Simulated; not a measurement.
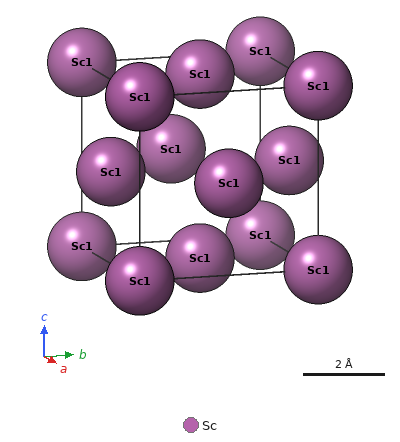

Figure 1. The structure as given in the input (spheres-only view of the cell 4 times as large as that of the calculation, set on its symmetry axes, seen slightly off an axis; atoms are numbered from 1 in the order of the input).

**Sc: a changed input and its effect**

System: Sc (Fm-3m, 1 atom in the cell).
Method of run A: DFT PBE, scalar-relativistic, plane waves, PAW, no spin polarisation.

The structure was made by a generator; it need not be a known phase. Text and figures count atoms from 1; the logs count them from 0 in places.

## Input file, run A
```yaml
crystal:
  lattice:
    - [0.0, 2.3180609578, 2.3180609578]
    - [2.3180609578, 0.0, 2.3180609578]
    - [2.3180609578, 2.3180609578, 0.0]
  atoms:
    - { symbol: Sc, position: [0.0, 0.0, 0.0] }
basis:
  ecutwfc: 420
  ecutrho_ratio: 4
kpoints:
  mp_grid: { grid: [8, 8, 8] }
hamiltonian:
  xc: pbe
scf:
  occupations: { method: gaussian, width: 0.05 }
output:
  forces: true
  stress: true
  eigenvalues: true
```

Hardware: 2 threads of an x86-64 CPU, shared host.

## Output, shortened to warnings, some set-up lines, iterations and results (run A)
```
Basis set: ecut = 420 eV, 531 PW (Γ), exchange–correlation on 48×48×48 points (8 copies of the dense FFT grid, shifted against one another)
Symmetry: 48 space group operations
k-points: 29 of 512
Initial density: superposition of atomic densities (neutral atoms: chi_scale 0, normalization atom), corrected by the library's trained network
[...]
SCF iter   1: F=—  HF=-2135.757472 eV  |F-HF|=—  |Δ(HF+E_count)|=         —  Δρ=7.87e-4  dr2=3.80e-5  ethr=1.77e-3  ⟨swp⟩=4.2  Hψ=1476  notcnv=0
SCF iter   2: F=—  HF=-2135.757143 eV  |F-HF|=—  |Δ(HF+E_count)|=   3.29e-4  Δρ=4.52e-4  dr2=1.60e-5  ethr=3.45e-7  ⟨swp⟩=2.0  Hψ=649  notcnv=0
SCF iter   3: F=—  HF=-2135.757164 eV  |F-HF|=—  |Δ(HF+E_count)|=   2.18e-5  Δρ=2.62e-4  dr2=2.10e-5  ethr=1.46e-7  ⟨swp⟩=2.0  Hψ=419  notcnv=0
SCF iter   4: F=—  HF=-2135.757158 eV  |F-HF|=—  |Δ(HF+E_count)|=   6.82e-6  Δρ=5.33e-5  dr2=8.94e-7  ethr=1.46e-7  ⟨swp⟩=2.7  Hψ=440  notcnv=0
SCF iter   5: F=-2135.757157 eV  HF=-2135.757157 eV  |F-HF|=2.09e-8  |Δ(HF+E_count)|=   2.48e-7  Δρ=1.10e-5  dr2=3.39e-8  ethr=8.12e-9  ⟨swp⟩=2.1  Hψ=363  notcnv=0
SCF iter   6: F=-2135.757157 eV  HF=-2135.757157 eV  |F-HF|=1.81e-10  |Δ(HF+E_count)|=   8.56e-9  Δρ=1.14e-6  dr2=3.33e-10  ethr=3.08e-10  ⟨swp⟩=2.8  Hψ=967  notcnv=0
SCF 1 converged in 6 iterations: F = -2135.757157 eV  dr2 = 3.33e-10
SCF converged after 6 iterations
Free energy (F): -2135.757157 eV
Harris-Foulkes:  -2135.757157 eV  (|F-HF|=1.81e-10)
Internal energy: -2135.752824 eV  (E = F + TS)
E sigma→0 (E₀):  -2135.754991 eV
Entropy (-TS):   -0.004333 eV (-4.333 meV/atom)
Fermi energy:    9.217399 eV
--- Per-component energies (eV) ---
  E_band       = -169.964054
  E_kinetic    = 260.187415
  E_local      = -847.762862  (includes V_loc(G=0)·N_el)
  E_nonlocal   = 83.313370
  E_hartree    = 289.502345
  E_xc         = -103.951514
  E_vxc        = -128.639593  (∫ρ·V_xc dr)
  E_paw        = -955.495329  (= ΣΔE_a)
  E_vpaw       = -116.066537  (= ΣTr[D̂ρ^β])
  E_aug_tail   = 0.000012  (compensation charges beyond the density's cutoff)
  E_ewald      = -861.546261
  E_smearing   = -0.004333  (= −TS)
  E_closure    = -0.000000  (closes the sum)
  Σ components = -2135.757157   (vs F -2135.757157, Δ=0.00e0)
--- Forces (eV/Å), atoms counted from 1 ---
  atom   1  Sc    -0.00000000    -0.00000000     0.00000000
  max |Σ_I F_I| component: 4.72e-32 eV/Å
--- Stress (GPa, compression-positive) ---
       -0.486317      -0.000000      -0.000000
       -0.000000      -0.486317       0.000000
        0.000000       0.000000      -0.486317
  P = ⅓ Tr σ = -0.4863 GPa (-4.863 kbar)
```

For run B the input was changed thus:
```diff
-    - [0.0, 2.3180609578, 2.3180609578]
-    - [2.3180609578, 0.0, 2.3180609578]
-    - [2.3180609578, 2.3180609578, 0.0]
+    - [0.0, 2.3217440067, 2.3217440067]
+    - [2.3217440067, 0.0, 2.3217440067]
+    - [2.3217440067, 2.3217440067, 0.0]
```

Predict how the results change.

With the same functional and potentials, run B lies 0.44 meV per atom higher. The pressure goes from −0.49 to −0.71 GPa. The volume per atom goes from 24.91 to 25.03 Å³. The cell is scaled evenly with the atoms at fixed fractional positions, so −ΔP/Δ ln V estimates the bulk modulus midway between the two volumes: about 48 GPa. The number of SCF iterations is the same.

## Output, shortened to warnings, some set-up lines, iterations and results (run B)
```
Basis set: ecut = 420 eV, 531 PW (Γ), exchange–correlation on 48×48×48 points (8 copies of the dense FFT grid, shifted against one another)
Symmetry: 48 space group operations
k-points: 29 of 512
Initial density: superposition of atomic densities (neutral atoms: chi_scale 0, normalization atom), corrected by the library's trained network
[...]
SCF iter   1: F=—  HF=-2135.757022 eV  |F-HF|=—  |Δ(HF+E_count)|=         —  Δρ=8.05e-4  dr2=4.33e-5  ethr=1.77e-3  ⟨swp⟩=4.2  Hψ=1475  notcnv=0
SCF iter   2: F=—  HF=-2135.756702 eV  |F-HF|=—  |Δ(HF+E_count)|=   3.20e-4  Δρ=4.53e-4  dr2=1.49e-5  ethr=3.94e-7  ⟨swp⟩=2.0  Hψ=649  notcnv=0
SCF iter   3: F=—  HF=-2135.756722 eV  |F-HF|=—  |Δ(HF+E_count)|=   1.97e-5  Δρ=2.00e-4  dr2=1.28e-5  ethr=1.35e-7  ⟨swp⟩=2.0  Hψ=410  notcnv=0
SCF iter   4: F=—  HF=-2135.756718 eV  |F-HF|=—  |Δ(HF+E_count)|=   4.22e-6  Δρ=3.87e-5  dr2=4.09e-7  ethr=1.17e-7  ⟨swp⟩=2.4  Hψ=411  notcnv=0
SCF iter   5: F=-2135.756718 eV  HF=-2135.756718 eV  |F-HF|=2.12e-8  |Δ(HF+E_count)|=   6.02e-8  Δρ=1.13e-5  dr2=3.57e-8  ethr=3.72e-9  ⟨swp⟩=1.7  Hψ=314  notcnv=0
SCF iter   6: F=-2135.756718 eV  HF=-2135.756718 eV  |F-HF|=1.52e-10  |Δ(HF+E_count)|=   8.84e-9  Δρ=1.06e-6  dr2=2.86e-10  ethr=3.24e-10  ⟨swp⟩=2.8  Hψ=967  notcnv=0
SCF 1 converged in 6 iterations: F = -2135.756718 eV  dr2 = 2.86e-10
SCF converged after 6 iterations
Free energy (F): -2135.756718 eV
Harris-Foulkes:  -2135.756718 eV  (|F-HF|=1.52e-10)
Internal energy: -2135.752436 eV  (E = F + TS)
E sigma→0 (E₀):  -2135.754577 eV
Entropy (-TS):   -0.004281 eV (-4.281 meV/atom)
Fermi energy:    9.163131 eV
--- Per-component energies (eV) ---
  E_band       = -170.666249
  E_kinetic    = 260.101770
  E_local      = -849.704630  (includes V_loc(G=0)·N_el)
  E_nonlocal   = 83.284463
  E_hartree    = 290.147957
  E_xc         = -103.921726
  E_vxc        = -128.598928  (∫ρ·V_xc dr)
  E_paw        = -955.480717  (= ΣΔE_a)
  E_vpaw       = -116.044345  (= ΣTr[D̂ρ^β])
  E_aug_tail   = 0.000012  (compensation charges beyond the density's cutoff)
  E_ewald      = -860.179565
  E_smearing   = -0.004281  (= −TS)
  E_closure    = 0.000000  (closes the sum)
  Σ components = -2135.756718   (vs F -2135.756718, Δ=0.00e0)
--- Forces (eV/Å), atoms counted from 1 ---
  atom   1  Sc    -0.00000000    -0.00000000     0.00000000
  max |Σ_I F_I| component: 6.98e-32 eV/Å
--- Stress (GPa, compression-positive) ---
       -0.712716      -0.000000      -0.000000
        0.000000      -0.712716       0.000000
       -0.000000      -0.000000      -0.712716
  P = ⅓ Tr σ = -0.7127 GPa (-7.127 kbar)
```

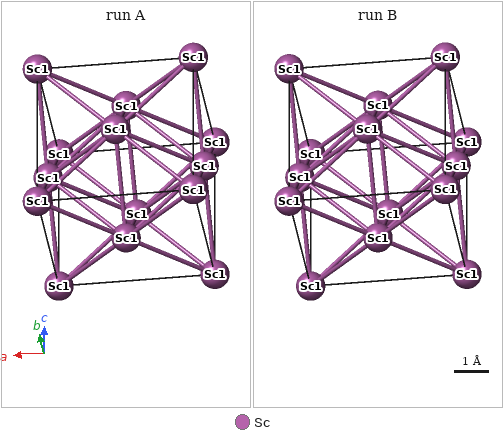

Figure 2. The two input geometries at one scale (ball-and-stick view of the cell 4 times as large as that of the calculation, set on its symmetry axes, seen at an oblique angle). The atoms keep their places relative to the cell (all moves are under 0.005 Å). Cell: a = b = c 4.636 → 4.643 Å (+0.2 %). Volume +0.5 %. Among the contacts that change: Sc1–Sc1 3.278 → 3.283 Å.

## The two runs side by side

```tsv
quantity	run A	run B
outcome	converged	converged
free energy per atom (eV)	−2135.7572	−2135.7567
energy per atom, smearing taken to zero (eV)	−2135.7550	−2135.7546
gap on the mesh (eV)	0.00	0.00
pressure (GPa)	−0.49	−0.71
volume per atom (Å³)	24.91	25.03
largest force (eV/Å)	0.000	0.000
SCF iterations	6	6
irreducible k-points	29	29
plane waves at Γ	531	531
wall time (shared host)	0.54 s	0.57 s
```
